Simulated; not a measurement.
System: In, space group Im-3m (No. 229) (one of a set of cubic test structures, which need not be the stable phase).

Calculation (development build): equation of state of a cubic crystal from periodic Kohn-Sham density functional theory without spin, third-order Birch-Murnaghan fit to the free energies; pressure corrected for the finite basis. Level: PBE.

- structure type: bcc
- atoms in cell: 1
- space group number: 229
- lattice centring: body-centred primitive
- k mesh: 20×20×20
- occupation method: Fermi–Dirac
- occupation width: 0.06123 eV
- wave cutoff: 420 eV
- datasets: soft-1 PAW
- density tolerance: 1e−07 eV
- bands: 11
- density cutoff ratio: 4
- search for lower states: default

Describe the result: the energy above the lowest point against volume. The volume takes the values 26.10, 26.66, 27.21, 27.77, 28.32, 28.88, 29.43 Å³/atom.

A third-order Birch–Murnaghan fit gives V0 = 27.79 Å³/atom, B0 = 33.9 GPa and B′ = 5.3. The energy above the lowest point is 12.4 meV/atom at volume 26.10 Å³/atom and 9.1 meV/atom at 29.43 Å³/atom; the lowest computed point is at volume 27.77 Å³/atom (0.0 meV/atom), in a single well.

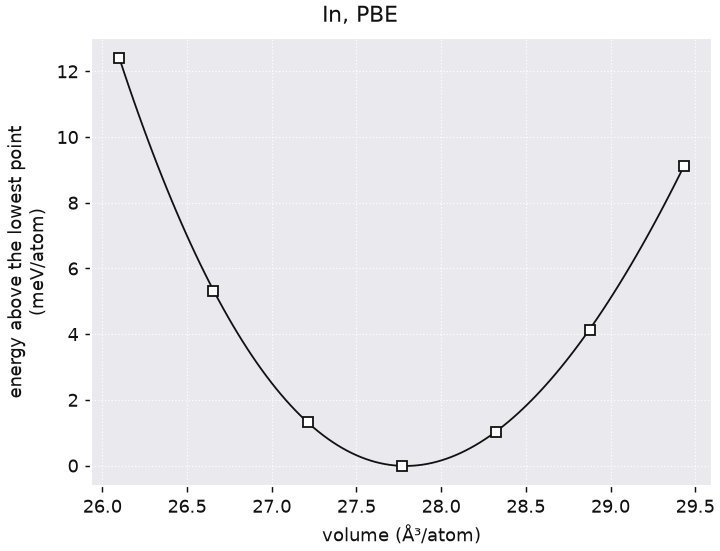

Limits of the calculation: cubic model structure, not the ambient form; modest k-mesh, values are not fully converged in k.
